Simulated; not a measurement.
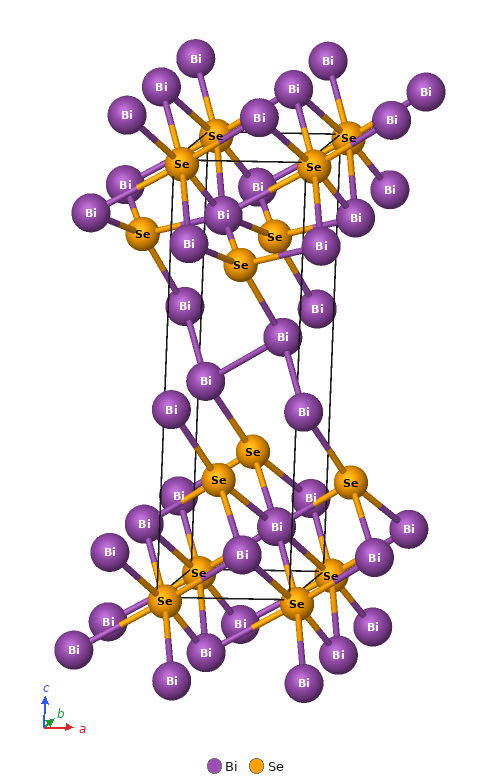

The image is a ball-and-stick drawing of a crystal, viewed slightly off an axis. The cell (the run's own, in a reduced setting) is outlined; an atom on or near a face, edge or corner is repeated at each equivalent position. Bonds that leave the box are completed with the atoms at their other ends.

```yaml
crystal:
  lattice:
    - [-4.26866, 0.00731, 0.00700]
    - [-2.12800, -3.72324, -0.00243]
    - [-0.01764, -2.46324, 13.37450]
  atoms:
    - { symbol: Bi, position: [0.12205, 0.72998, 0.44708] }
    - { symbol: Bi, position: [0.81411, 0.24132, 0.58358] }
    - { symbol: Bi, position: [0.29715, 0.36450, 0.85125] }
    - { symbol: Bi, position: [0.74652, 0.54552, 0.13026] }
    - { symbol: Se, position: [0.39876, 0.13275, 0.26176] }
    - { symbol: Se, position: [0.55692, 0.91074, 0.76891] }
    - { symbol: Se, position: [0.04882, 0.05043, 0.98730] }
```

Calculation details: DFT, PAW plane waves, r2SCAN; a basis cut at 500 eV, k-points about 0.34 Å⁻¹ apart, Fermi-Dirac smearing of 0.1 eV, no spin polarisation.

> Give the Bader charge of each element.

Bi +0.10 to +0.99 e; Se -0.81 to -0.70 e.

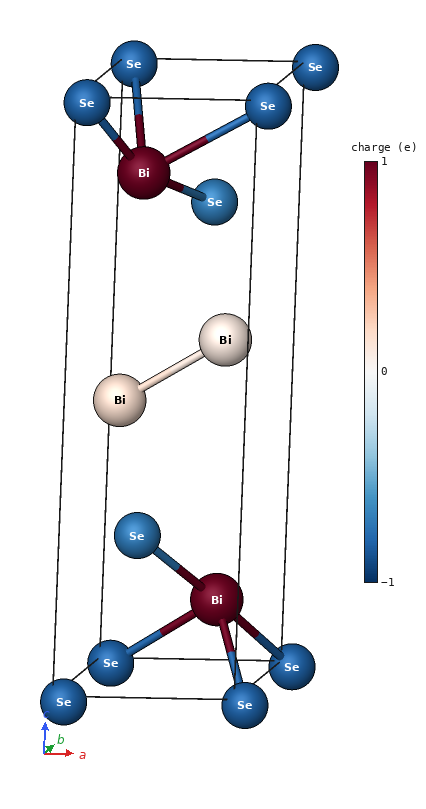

The atoms coloured by those charges.

The model is a known structure type with the cell strained and the atoms shaken on purpose; its atoms and cell weren't optimised. It was run through an electronic-structure code as a DFT input.

At this level of theory the cell isn't at rest (compressed, at 7 GPa and force components up to 7.5 eV/Å), so its distances can differ from those at equilibrium, the more so the softer the solid.

Run time: the run behind this (7 atoms in its input) took 44 s of wall time on 2 threads (processor not recorded). The program was a development build.
